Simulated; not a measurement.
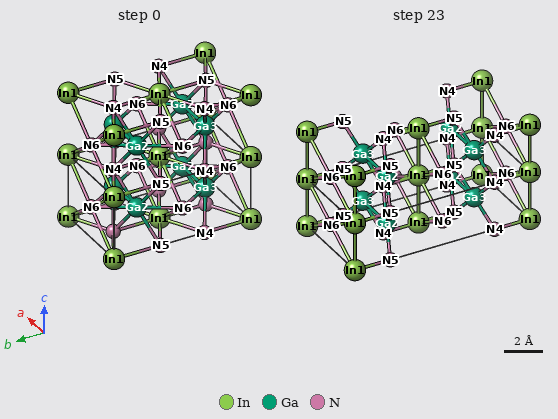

The structure of a crystal of InGa2N3 (built on the LaAl2Cu3-65 type type) before (left) and after (right) a relaxation, at one scale.

The picture is a ball-and-stick view of the conventional cell (2 times the calculation's cell), repeated 1 × 1 × 2 with one cell outlined, seen from a free direction. Lengths and directions refer to the drawn axes.

Computed with DFT, PBEsol, plane waves, PAW. Set-up: plane-wave cutoff 420 eV; k-point mesh 6 × 6 × 6; occupations fermi dirac; smearing width 0.03 eV; no spin polarisation; cell and atoms relaxed; force threshold 0.01 eV/Å; at most 120 steps.

> Summarise the run.

The energy falls by 738 meV per atom in 19 accepted moves (23 points after the start). The largest force component goes from 0.013 to 0.00076 eV/Å. The pressure goes from −8.11 to 0.00 GPa. The SCF was repeated 4 times at an unchanged geometry on a basis and grid sized afresh for the cell, which shifted the energy by 26.1 meV per atom at most. The largest moves relative to the cell, 1.45 Å, are those of N4 and N5. N4 goes along −b. Ga and In stay in place. The volume changes by +1.3 %, with a 4.926 → 5.136 Å (+4.3 %), b 8.272 → 10.579 Å (+27.9 %), c 3.822 → 2.905 Å (−24.0 %). Among the contacts that change: In1–N4 2.800 → 4.065 Å, In1–In1 3.822 → 2.905 Å, In1–N4 (another image) 2.804 → 2.138 Å, Ga2–N6 2.407 → 2.940 Å. Bond angles that change, for instance: Ga2–N4–Ga3 62.0° → 79.7°, Ga2–N4–Ga2 106.2° → 92.9°, N4–Ga3–N5 73.8° → 87.1°. The space group stays Cmmm (No. 65).

The PBEsol relaxation behind this (6 atoms in its input) took 4.3 min of wall time on 2 threads of Intel Xeon at 2.5 GHz (Skylake/Cascade Lake), with a peak memory of 0.5 GiB. Command: `dft run input.yaml --threads 2 --pin off --max-ram 2211MiB --backend cpu --events-out ev --progress --plain --runs-dir out`. The host was shared, so the time is rough. The program was a development build.
